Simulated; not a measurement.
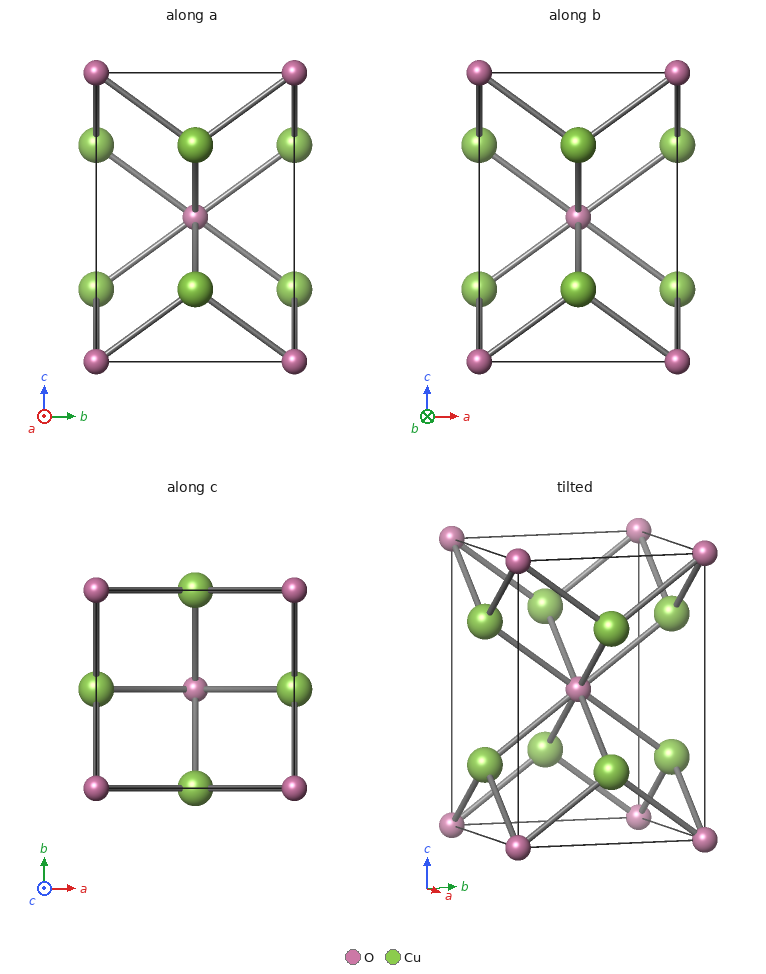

The image is a ball-and-stick drawing of a crystal, viewed along the a axis, along the b axis, along the c axis and slightly off an axis. The conventional unit cell is drawn as a box.

Lattice parameters: a = 3.4955 Å, b = 3.4955 Å, c = 5.0926 Å, α = 90.000°, β = 90.000°, γ = 90.000°.

Q: Give the structure in the form of a CIF in P1 with every atom of the cell.

A:
```cif
data_structure
_symmetry_space_group_name_H-M 'P 1'
_symmetry_Int_Tables_number 1
_cell_length_a 3.4955
_cell_length_b 3.4955
_cell_length_c 5.0926
_cell_angle_alpha 90.000
_cell_angle_beta 90.000
_cell_angle_gamma 90.000
_cell_volume 62.22
loop_
_atom_site_label
_atom_site_type_symbol
_atom_site_fract_x
_atom_site_fract_y
_atom_site_fract_z
_atom_site_occupancy
O1 O 0.0000 0.0000 0.0000 1
Cu1 Cu 0.0000 0.5000 0.2500 1
Cu2 Cu 0.5000 0.0000 0.2500 1
O2 O 0.5000 0.5000 0.5000 1
Cu3 Cu 0.5000 0.0000 0.7500 1
Cu4 Cu 0.0000 0.5000 0.7500 1
```

Source of the structure: a structure type filled with these elements by a generator (whether the compound takes this form wasn't checked). The cell was then strained or its atoms displaced on purpose. The program was used for an electronic-structure calculation on it.

At this level of theory the cell isn't at rest (compressed, at 16 GPa), so its distances can differ from those at equilibrium, the more so the softer the solid.

Timing: the PBE single point behind this (3 atoms in its input) took 1.9 s of wall time on 4 threads of Arm Neoverse N1, with a peak memory of 0.36 GiB. Command: `dft run input.yaml --threads 4 --pin off --max-ram 3686MiB --backend cpu --events-out ev --progress --plain --runs-dir out`. The host was shared with other jobs. The program was a development build.
